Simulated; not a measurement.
The compound is ThGe₂ (space group P6/mmm, No. 191), taken as the geometry relaxed at fixed volume with DFT LDA, scalar-relativistic, plane waves, PAW; the starting structure was generated, so it need not be a known form of this composition.

```
CELL_PARAMETERS angstrom
4.33787 0.00000 0.00000
-2.16893 3.75670 0.00000
0.00000 0.00000 3.97432
ATOMIC_POSITIONS crystal
Th 0.00000 0.00000 0.00000
Ge 0.33333 0.66667 0.50000
Ge 0.66667 0.33333 0.50000
```

Bonds are taken as Ge–Ge below 2.8 Å; Th is left out of the net, as the electropositive filling of the structure; no other contact counts. Simplification: prune 0- and 1-connected atoms, fold 2-connected ones into links.

What net does this leave?

The result is a uninodal 3-connected, two-periodic (layers) net: Ge is a 3-connected node. It is the hcb net, known from graphene. The layers lie parallel to (001).

```json
{"node": "Ge", "links": "3", "point symbol": "6^3", "coordination sequence": "3 6 9 12 15 18 21 24 27 30"}
```

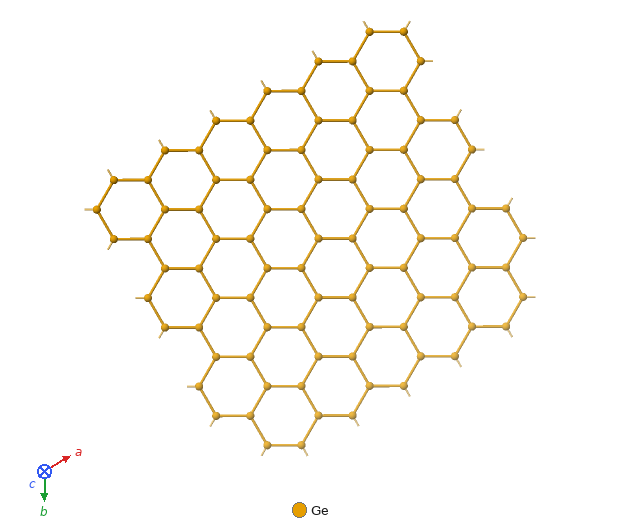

Nodes are coloured by topological kind. One layer is drawn. Edges to nodes outside the piece are drawn as stubs.

Timing: the LDA fixed-volume relaxation behind this (3 atoms in its input) needed 7.2 s on 4 threads (processor not recorded). The program was a development build.
